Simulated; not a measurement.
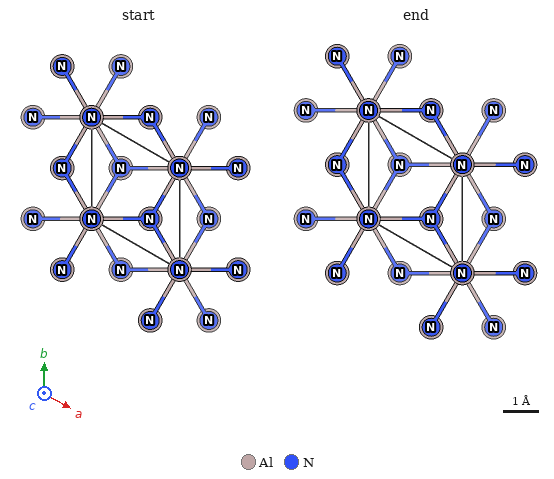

The structure of solid AlN (built on the 4H polytype type) before (left) and after (right) a relaxation, at one scale.

A ball-and-stick model of the cell of the calculation, seen along the c axis.

Level of theory: DFT, PBE, plane waves, PAW.

The input:
```yaml
crystal:
  lattice:
    - [2.9251806508, 0.0, 0.0]
    - [-1.4625903254, 2.5332807543, 0.0]
    - [0.0, 0.0, 9.5536400056]
  atoms:
    - { symbol: Al, position: [0.0, 0.0, 0.0] }
    - { symbol: Al, position: [0.3333333333, 0.6666666667, 0.25] }
    - { symbol: Al, position: [0.0, 0.0, 0.5] }
    - { symbol: Al, position: [0.6666666667, 0.3333333333, 0.75] }
    - { symbol: "N", position: [0.0, 0.0, 0.1875] }
    - { symbol: "N", position: [0.3333333333, 0.6666666667, 0.4375] }
    - { symbol: "N", position: [0.0, 0.0, 0.6875] }
    - { symbol: "N", position: [0.6666666667, 0.3333333333, 0.9375] }
kpoints:
  mp_grid: { grid: [12, 12, 4] }
hamiltonian:
  xc: pbe
scf:
  occupations: { method: fermi_dirac, width: 0.02 }
relax:
  f_tol: 0.005
  cell: {}
```

Launched with:
```bash
dft run input.yaml --threads 4 --pin off --max-ram 7372MiB --backend cpu --events-out ev --progress --plain --runs-dir out
```

> Describe what moved and what it gained.

Over 7 accepted moves (10 points after the start) the energy falls by 2.015 eV per cell of the calculation. The largest force component goes from 0.35 to 0.00011 eV/Å. The pressure goes from 51.55 to 0.01 GPa. The line search rejected the trial step at point 7 of the run, counted from 0. At 2 points the geometry stayed and the basis and grid were re-selected for the new cell (energy shift of 0.110 eV per cell of the calculation at most each time). The largest moves relative to the cell, 0.013 Å, are those of Al1 and Al3. Al1 goes along −c. By element the largest moves are Al 0.013 Å, N 0.007 Å. Cell: a = b 2.925 → 3.121 Å (+6.7 %), c 9.554 → 10.111 Å (+5.8 %). Volume +20.5 %. Some distances before and after: Al1–N5 1.791 → 1.916 Å, Al2–N5 1.791 → 1.906 Å, Al1–N8 1.791 → 1.903 Å. The space group stays P6_3mc (No. 186).

The PBE relaxation behind this (8 atoms in its input) took 23 s on 4 threads of Arm Neoverse V1, with a peak memory of 0.4 GiB. The host was shared with other jobs. The program was a development build.
